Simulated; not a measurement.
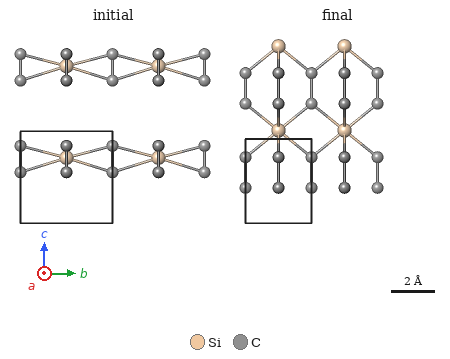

The structure of crystalline SiC4 (a generated structure, set up in P4mm) (coarse preliminary run) before (left) and after (right) a relaxation, at one scale.

The picture is a ball-and-stick view of the cell of the calculation, repeated 1 × 2 × 2 with one cell outlined, seen along the a axis.

All numbers below come from an electronic-structure code, DFT PBE, scalar-relativistic, plane waves, PAW.

The input:
```yaml
crystal:
  lattice:
    - [4.338968, 0.0, 0.0]
    - [0.0, 4.338968, 0.0]
    - [0.0, 0.0, 4.32650111]
  atoms:
    - { symbol: Si, position: [0.5, 0.5, 0.71234733] }
    - { symbol: C, position: [0.0, 0.5, 0.84334201] }
    - { symbol: C, position: [0.5, 0.0, 0.84334201] }
    - { symbol: C, position: [0.0, 0.5, 0.55441116] }
    - { symbol: C, position: [0.5, 0.0, 0.55441116] }
basis:
  ecutwfc: 420
kpoints:
  mp_grid: { grid: [4, 4, 4] }
hamiltonian:
  xc: pbe
scf:
  occupations: { method: gaussian, width: 0.1 }
  lower_state_search: "off"
output:
  forces: true
  stress: true
  eigenvalues: true
relax:
  adjacent_minimum: "off"
  f_tol: 0.04
  max_steps: 70
  cell: { stress_tol: 0.4 }
```

Run as
```bash
dft run input.yaml --threads 1 --pin off --max-ram 2560MiB --backend cpu --events-out ev --progress --plain --runs-dir out
```

> Describe what moved and what it gained.

The energy falls by 682 meV per atom in 27 accepted moves (33 points after the start). The largest force component goes from 1.7 to 0.03 eV/Å. The pressure goes from −4.28 to −0.14 GPa. The line search rejected the trial steps at points 3, 21, 27, 31 of the run, counted from 0. At 2 points the geometry stayed and the basis and grid were re-selected for the new cell (energy shift of 2.4 meV per atom at most each time). The atom that moves furthest relative to the cell is Si1 (1.54 Å along +c). By element the largest moves are Si 1.54 Å, C 0.53 Å. The volume changes by −52.7 %, with a = b 4.339 → 3.114 Å (−28.2 %), c 4.327 → 3.969 Å (−8.3 %). Among the contacts that change: Si1–C4 4.240 → 2.005 Å, Si1–C4 (another image) 2.275 → 3.123 Å, Si1–C2 2.242 → 2.005 Å, C2–C4 1.250 → 1.444 Å. Bond angles that change, for instance: Si1–C3–C5 75.4° → 129.0°, C2–Si1–C2 150.7° → 101.9°, Si1–C3–Si1 150.7° → 101.9°. The space group (tolerance 0.01 Å) goes from P4mm (No. 99) to P4/mmm (No. 123). Cost: 90 s on 1 thread of Arm Neoverse V1, with other jobs on the host, peak memory 0.31 GiB.
